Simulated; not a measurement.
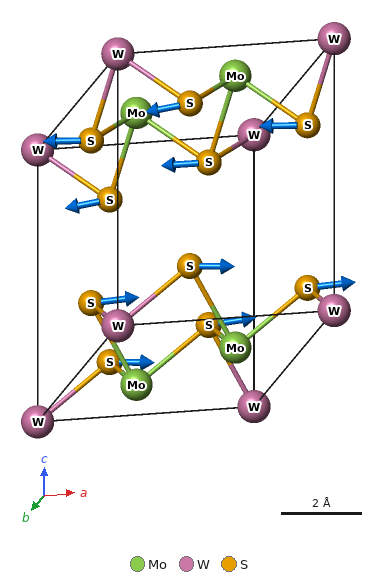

One vibrational mode of solid Mo2WS6 (a generated structure) at the zone centre. Displacements are drawn as blue arrows; their common scale and sign are arbitrary. Style: ball-and-stick. Shown: the cell of the calculation, from a free direction.

These are results of an electronic-structure code, DFT PBE, scalar-relativistic, plane waves, PAW, not measurements. (plane-wave cutoff 420 eV; k-point mesh 6 × 6 × 4; occupations fixed; no spin polarisation)

Frequencies are those without the non-analytic (LO–TO) term.

What mode is this, and where does it lie in the spectrum?

This is the E″ mode (doubly degenerate; one member of the set is drawn) at 279 cm⁻¹, optical level 5 of 16, counted from below, Raman-active by symmetry. The Mo and W atoms stay at rest; atoms of one kind move against one another, with no net shift of their sublattice; it stretches short Mo–S bonds (2.42 Å).

Limits of the set-up: without a dispersion correction the spacing of layers or molecules that only dispersion holds together is unreliable.

Time and hardware: the PBE phonon run behind this took 8.2 min (wall time) on 4 threads of AMD EPYC 7R43 (Zen 3), with a peak memory of 3.2 GiB. Launch command: `dft run input.yaml --threads 4 --pin off --max-ram 8192MiB --backend cpu --events-out ev --progress --plain --runs-dir out`. The host was shared with other jobs. The program was a development build.
